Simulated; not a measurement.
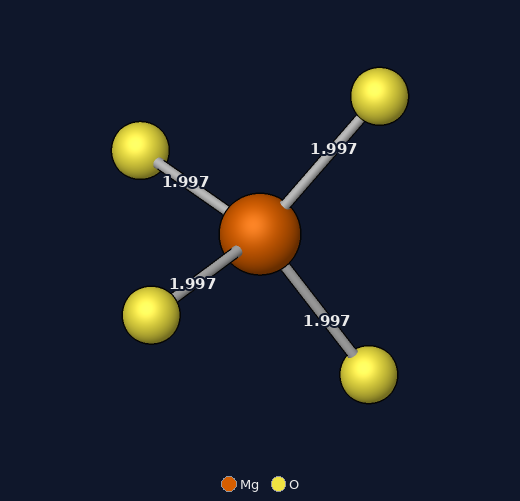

The surroundings of site Mg1 (at 0.500, 0.000, 0.000) in MgO in space group F-43m, with bond lengths in Å.

Source of the atomic positions: coordinates from a relaxation with the program, DFT PBE, scalar-relativistic, plane waves, PAW; the starting structure was generated, so it need not be a known form of this composition.

```xyz
8
Lattice="4.6123 0.0000 0.0000 0.0000 4.6123 0.0000 0.0000 0.0000 4.6123" Properties=species:S:1:pos:R:3 pbc="T T T"
Mg    2.3062    0.0000    0.0000
O     1.1531    1.1531    3.4592
Mg    2.3062    2.3062    2.3062
O     1.1531    3.4592    1.1531
Mg    0.0000    0.0000    2.3062
O     3.4592    1.1531    1.1531
Mg    0.0000    2.3062    0.0000
O     3.4592    3.4592    3.4592
```

Bond valence s = exp((R0 − d)/b), R0 fitted to published crystal structures with b = 0.37 Å; R0 in Å: Mg2+–O 1.677.

**Calculate the bond-valence sum of Mg1 from the bonds drawn.**

4 × 0.421 = 1.68 v.u., against a formal valence of 2: underbonded (bonds long for this ion) by 0.32.

**And over the whole structure?**

```json
{"site": "Mg1", "x, y, z": "0.500, 0.000, 0.000", "formal valence": "+2", "bond-valence sum": "1.72", "difference": "-0.28"}
{"site": "O1", "x, y, z": "0.250, 0.250, 0.750", "formal valence": "−2", "bond-valence sum": "1.72", "difference": "-0.28"}
```

These sums include all anions within 5 Å. The global instability index (root mean square of the differences over all atoms) is 0.28 v.u.: above 0.2, which by the usual rule of thumb marks a strained structure, or a parameter that doesn't suit the bond. Cells relaxed with PBE tend to have slightly long bonds, which would lower such sums; a cell held at other lengths needn't follow.

The PBE cell relaxation behind this (2 atoms in its input) needed 3.8 s (wall time) on one thread of Intel Xeon Platinum 8375C (Ice Lake), with a peak memory of 0.32 GiB. Launch command: `dft run input.yaml --threads 1 --pin off --max-ram 2560MiB --backend cpu --events-out ev --progress --plain --runs-dir out`. The host was shared, and the program was a development build.
